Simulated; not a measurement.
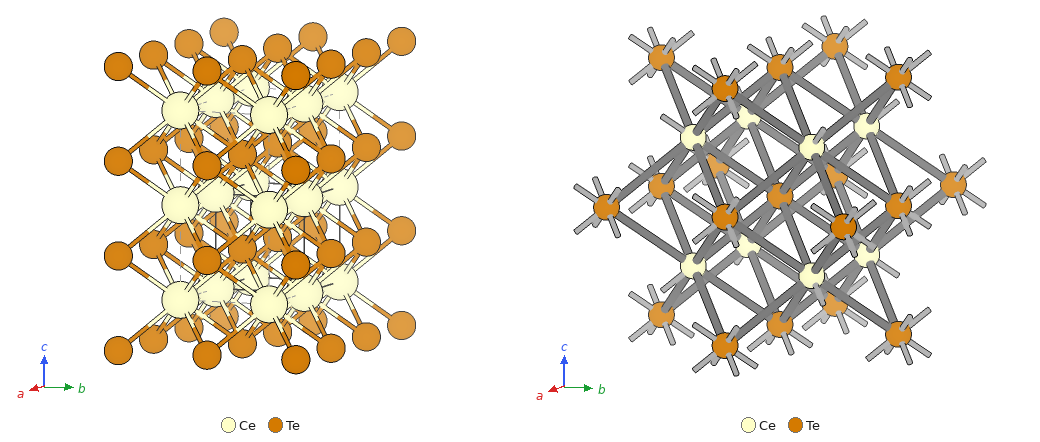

Left: the structure. Right: its underlying net. Nodes are coloured by element. Short stubs are edges that leave the cut-out.

The compound is CeTe (space group Pm-3m, No. 221), taken as the input geometry of an electronic-structure calculation (not necessarily at equilibrium); the starting structure was generated, so it need not be a known form of this composition.

Bonds are taken as Ce–Te below 3.7 Å. The graph is simplified in the usual way: terminal and isolated atoms are pruned, two-connected atoms become edges.

The result is a uninodal 8-connected, three-periodic net: Ce and Te are 8-connected nodes. It is the bcu net, known from CsCl and the body-centred cubic metals. It is a single net, without interpenetration.

| node | links | point symbol | coordination sequence |
| --- | --- | --- | --- |
| Ce and Te | 8 | 4^24.6^4 | 8 26 56 98 |

Time and hardware: the PBE+U single point behind this (2 atoms in its input) needed 26 s of wall time on 2 threads of Arm Neoverse N1. The host was shared with other jobs. The program was a development build.
